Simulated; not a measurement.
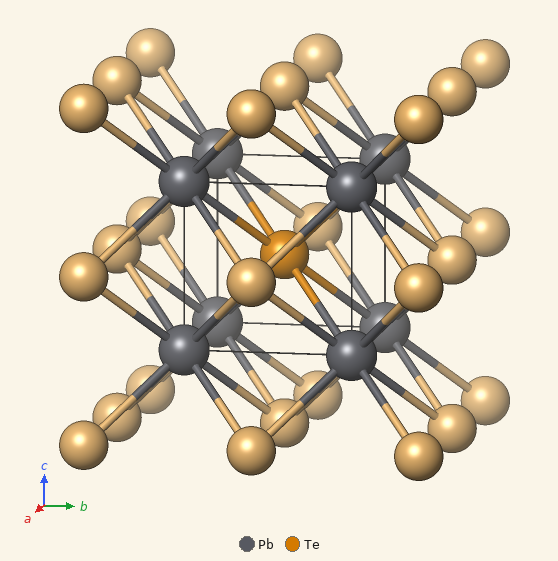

We look at a ball-and-stick model of the crystal slightly off an axis. The lines enclose the conventional unit cell; boundary atoms appear with their images. Neighbours across the faces are drawn wherever a bond reaches them, in fainter colours.

TePb, caesium chloride (CsCl, B2) type, space group Pm-3m (No. 221), a = 4.005 Å, b = 4.005 Å, c = 4.005 Å, α = 90.00°, β = 90.00°, γ = 90.00°. The model was built from a structure type filled with these elements by a generator (whether the compound takes this form wasn't checked). Earlier steps of the study may have refined or changed the cell and positions. It was run through an electronic-structure code as a DFT input.

This one geometry was computed with an electronic-structure code (DFT, plane waves, PAW) at five levels of theory: r2SCAN, PBE, LDA, PBE with spin-orbit coupling and PBEsol.

Which level gives the highest pressure at this volume, and what does that say about its equilibrium volume?

Answer. Highest: r2SCAN (-0.4 GPa), PBE (0.0 GPa) and PBE with spin-orbit coupling (0.1 GPa), which points to the largest equilibrium volume. Lowest, with the smallest volume: LDA (-3.9 GPa). Levels within 0.5 GPa of each other can't be told apart.

How does the band gap change with the level of theory?

Answer. All levels give a metal.

Collect the results in a table.

Answer.
| level | cutoff (eV) | k-mesh of the run's cell | gap (eV) | pressure (GPa) |
| --- | --- | --- | --- | --- |
| r2SCAN | 500 | 8×8×8 | metal | -0.4 |
| PBE | 420 | 8×8×8 | metal | 0.0 |
| LDA | 420 | 8×8×8 | metal | -3.9 |
| PBE with spin-orbit coupling | 420 | 8×8×8 | metal | 0.1 |
| PBEsol | 420 | 8×8×8 | metal | -2.7 |

Gaps are taken on the k-mesh, the band path or extra points of each run.

Wall time of the runs with 2 atoms in the input: PBE single point, 1.2 s; LDA single point, 1.5 s; PBEsol single point, 1.5 s; r2SCAN single point, 3.6 s; PBE single point with spin-orbit coupling, 11 s. They ran on 2 threads of Arm Neoverse V2. Launch command: `dft run input.yaml --threads 2 --pin off --max-ram 2662MiB --backend cpu --events-out ev --progress --plain --runs-dir out`. Each time covers all that its run computed. The hosts were shared, and the program was a development build.
